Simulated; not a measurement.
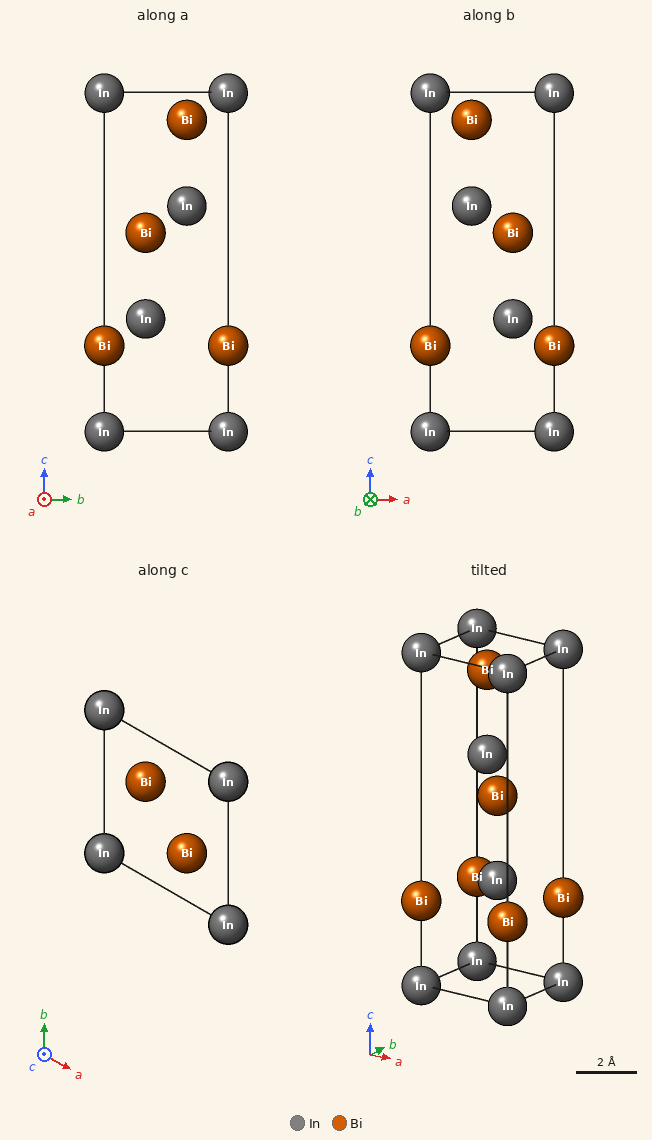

We look at a spheres-only model of the crystal along the a axis, along the b axis, along the c axis and slightly off an axis. The frame is the conventional unit cell; atoms at its boundary are shown with their periodic copies.

Lattice parameters: a = 4.7811 Å, b = 4.7811 Å, c = 11.3202 Å, α = 90.000°, β = 90.000°, γ = 120.000°.

**Record the structure as a CIF with its space group and independent sites, with free fractional coordinates to two decimals.**

```cif
data_structure
_symmetry_space_group_name_H-M 'R 3 m :H'
_symmetry_Int_Tables_number 160
_cell_length_a 4.7811
_cell_length_b 4.7811
_cell_length_c 11.3202
_cell_angle_alpha 90.000
_cell_angle_beta 90.000
_cell_angle_gamma 120.000
_cell_volume 224.10
loop_
_atom_site_label
_atom_site_type_symbol
_atom_site_symmetry_multiplicity
_atom_site_Wyckoff_symbol
_atom_site_fract_x
_atom_site_fract_y
_atom_site_fract_z
_atom_site_occupancy
In1 In 3 a 0.3333 0.6667 0.66 1
Bi1 Bi 3 a 0.3333 0.6667 0.92 1
```

The initial geometry was a structure type filled with these elements by a generator (whether the compound takes this form wasn't checked). The cell was then strained or its atoms displaced on purpose. It was the input of a calculation with the program.

Run time: the HSE06 single point behind this (2 atoms in its input) needed 20 s on 4 threads (processor not recorded). The program was a development build.
